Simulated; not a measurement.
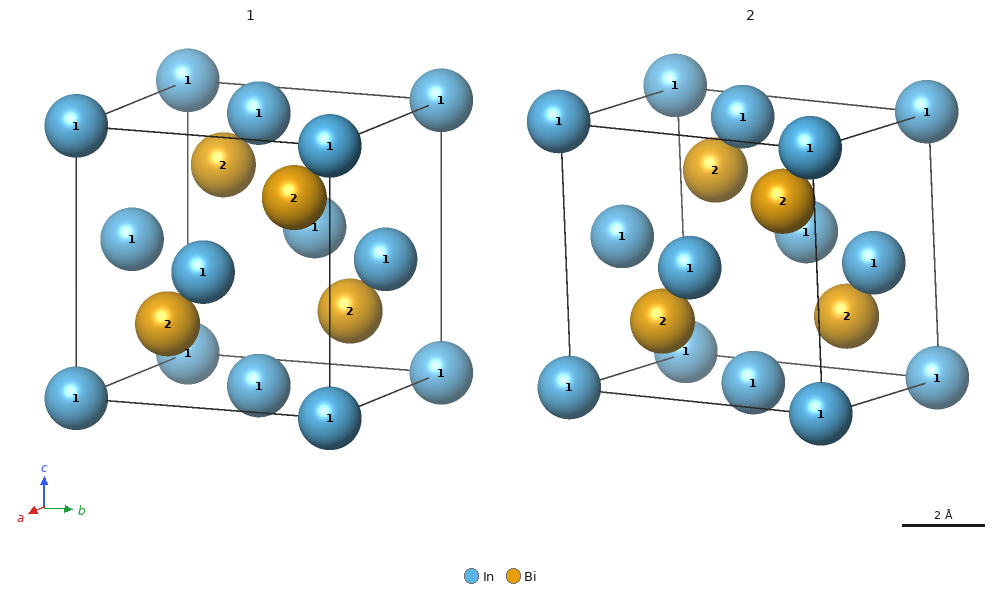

Two geometries of a crystal of InBi (built on the zincblende type) at its r2SCAN-relaxed geometry: one is the relaxed structure, the other was perturbed away from it. A spheres-only model of the conventional cell (4 times the calculation's cell), seen slightly off an axis. Lengths and directions refer to the drawn axes.

All numbers below come from DFT, r2SCAN, plane waves, PAW. (plane-wave cutoff 500 eV; k-point mesh 6 × 6 × 6; occupations fermi dirac; smearing width 0.02 eV; no spin polarisation)

### Which one is perturbed?

Structure 2 is the perturbed one. The cell is strained by +3.8 % along [1 −1 1] and −5.0 % across it (volume −6.4 %). The atoms and the free axis were relaxed with r2SCAN under that strain, and this is a single point on that geometry. Energy change: +45.9 meV per atom. Pressure: 0.0 GPa before, 2.7 GPa after. The principal stresses (compression positive) are 0.0 GPa along [1 −1 1] and 4.0 GPa across it. The forces stay under 0.01 eV/Å. Some distances before and after: Bi–In 2.928 → 2.858 to 2.914 Å. The space group (tolerance 0.01 Å) goes from F-43m (No. 216) to R3m (No. 160).

Of two timed runs behind this (r2SCAN single point; inputs of 2 atoms), the shorter took 4.1 s of wall time and the longer 7.5 s, on 2 threads of Arm Neoverse V1. Launch command: `dft run input.yaml --threads 2 --pin off --max-ram 2211MiB --backend cpu --events-out ev --progress --plain --runs-dir out`. The hosts were shared, so the times are rough. The program was a development build.
